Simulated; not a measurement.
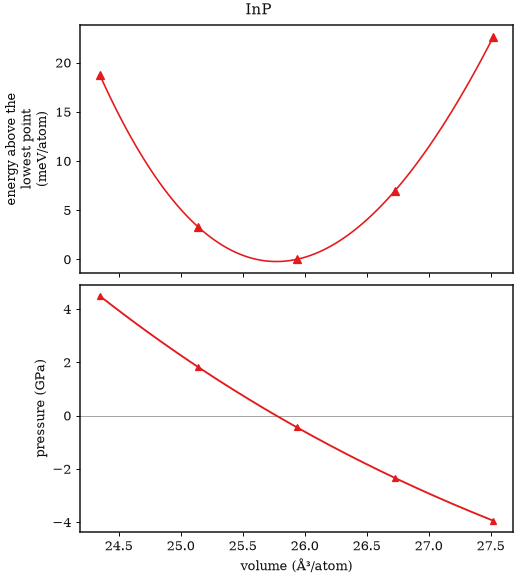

The plot gives the computed energy above the lowest point and pressure against volume for InP, space group F-43m (No. 216) (one of a set of cubic test structures, which need not be the stable phase).

Method: equation of state of a cubic crystal from periodic Kohn-Sham density functional theory without spin, third-order Birch-Murnaghan fit to the free energies; pressure corrected for the finite basis (development build). Level: HSE06.

- structure type: zinc blende
- atoms in cell: 2
- space group number: 216
- lattice centring: face-centred primitive
- k mesh: 4×4×4
- occupation method: Fermi–Dirac
- occupation width: 0.05 eV
- wave cutoff: 700 eV
- datasets: hard PAW
- density tolerance: 1e-10 eV
- bands: 17
- density cutoff ratio: 4
- search for lower states: default
- exchange singularity: regularized

Question: How stiff is the solid, and where is its volume at rest?

Answer: A third-order Birch–Murnaghan fit gives V0 = 25.77 Å³/atom, B0 = 69.6 GPa and B′ = 4.5.

Question: What does the pressure do across the range?

Answer: It falls from 4.497 GPa at volume 24.35 Å³/atom to −3.942 GPa at 27.52 Å³/atom, and changes sign near 25.78 Å³/atom.

Caveats: modest k-mesh, values are not fully converged in k; pseudopotentials made with PBE, not this functional.

The computed values:

```json
{"volume (Å³/atom)": "24.35", "energy above the lowest point (meV/atom)": "18.8", "pressure (GPa)": "4.497"}
{"volume (Å³/atom)": "25.14", "energy above the lowest point (meV/atom)": "3.3", "pressure (GPa)": "1.827"}
{"volume (Å³/atom)": "25.93", "energy above the lowest point (meV/atom)": "0.0", "pressure (GPa)": "-0.430"}
{"volume (Å³/atom)": "26.73", "energy above the lowest point (meV/atom)": "7.0", "pressure (GPa)": "-2.336"}
{"volume (Å³/atom)": "27.52", "energy above the lowest point (meV/atom)": "22.7", "pressure (GPa)": "-3.942"}
```
